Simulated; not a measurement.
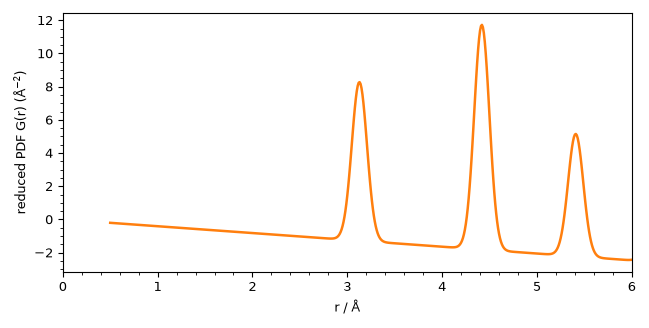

The curve is a calculated X-ray PDF: distances of the static structure, each pair weighted by the product of the atomic numbers (X-ray weights at Q = 0), broadened by Gaussians with σ = 0.08 Å. No termination ripples are included.

Candidate polymorphs:

A. 
```
In
1.0
     3.12627    0.00000    0.00000
     0.00000    3.12627    0.00000
     0.00000    0.00000    3.12627
In
1
Cartesian
  0.0000 0.0000 0.0000
```

B. 
```cif
data_structure
_symmetry_space_group_name_H-M 'P 1'
_symmetry_Int_Tables_number 1
_cell_length_a 3.4414
_cell_length_b 3.4414
_cell_length_c 5.5858
_cell_angle_alpha 90.000
_cell_angle_beta 90.000
_cell_angle_gamma 120.000
_cell_volume 57.29
loop_
_atom_site_label
_atom_site_type_symbol
_atom_site_fract_x
_atom_site_fract_y
_atom_site_fract_z
_atom_site_occupancy
In1 In 0.33333 0.66667 0.25000 1
In2 In 0.66667 0.33333 0.75000 1
```

C. 
```
In
1.0
     3.28605    0.00000    0.00000
     0.00000   11.31214    0.00000
    -1.54666    0.00000    3.10780
In
4
Direct
  0.00000 0.37409 0.75000
  0.50000 0.12591 0.25000
  0.50000 0.87409 0.75000
  0.00000 0.62591 0.25000
```

Origins: A, coordinates from a relaxation with the program, DFT, revPBE, plane waves (420 eV) with PAW, scalar-relativistic; the starting structure was generated, so it need not be a known form of this composition; B, the end point of a relaxation with DFT, revPBE, plane waves (420 eV) with PAW, scalar-relativistic; the starting structure was generated, so it need not be a known form of this composition; C, the end point of a relaxation with DFT, RPBE, plane waves (420 eV) with PAW, scalar-relativistic; the starting structure was generated, so it need not be a known form of this composition.

**Which candidate gives this PDF?**

Candidate A, In, Pm-3m (first clear peaks at 3.13 Å (In–In) and 4.42 Å (In–In)). The others: C would give first clear peaks at 3.33 Å (In–In) and 4.06 Å (In–In); B would give first clear peaks at 3.43 Å (In–In) and 4.86 Å (In–In).

Wall time of the runs: revPBE relaxation (2 runs), 3 to 7.4 s each; RPBE relaxation (2 atoms), 4.6 min. They ran on 2 threads of various Arm Neoverse and Intel Xeon processors. Launch command of the longest: `dft run input.yaml --threads 2 --pin off --max-ram 5120MiB --backend cpu --events-out ev --progress --plain --runs-dir out`. This isn't a like-for-like benchmark. The hosts were shared, and the program was a development build.
